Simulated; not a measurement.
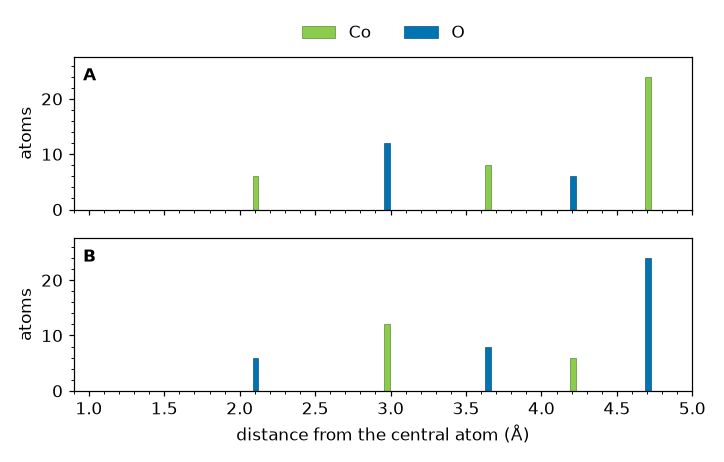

Neighbour shells computed from the structure of CoO: each bar gives the number of atoms of one element at one distance (within 0.03 Å) from a central atom. Structure used: the end point of a relaxation with DFT r2SCAN, scalar-relativistic, plane waves, PAW; the starting structure was generated, so it need not be a known form of this composition.

```
a = 4.210 Å, b = 4.210 Å, c = 4.210 Å, α = 90.00°, β = 90.00°, γ = 90.00°
Co1  0.0000  0.0000  0.0000
O2  0.5000  0.0000  0.0000
Co3  0.0000  0.5000  0.5000
O4  0.5000  0.5000  0.5000
Co5  0.5000  0.0000  0.5000
O6  0.0000  0.0000  0.5000
Co7  0.5000  0.5000  0.0000
O8  0.0000  0.5000  0.0000
```

Question: Which atom of the list is the centre of each panel?

Answer: panel A: O2 (or an equivalent site: O4, O6, O8); panel B: Co1 (or an equivalent site: Co3, Co5, Co7).

Question: List the closest shells (up to six) of each central atom.

Answer: Panel A: 6 Co at 2.10 Å, 12 O at 2.98 Å, 8 Co at 3.65 Å, 6 O at 4.21 Å, 24 Co at 4.71 Å
Panel B: 6 O at 2.10 Å, 12 Co at 2.98 Å, 8 O at 3.65 Å, 6 Co at 4.21 Å, 24 O at 4.71 Å

Cost: the r2SCAN cell relaxation behind this (2 atoms in its input) took 52 s (wall time) on one thread of Arm Neoverse V2, with a peak memory of 0.43 GiB. Command: `dft run input.yaml --threads 1 --pin off --max-ram 2560MiB --backend cpu --events-out ev --progress --plain --runs-dir out`. The host was shared, so the time is rough. The program was a development build.
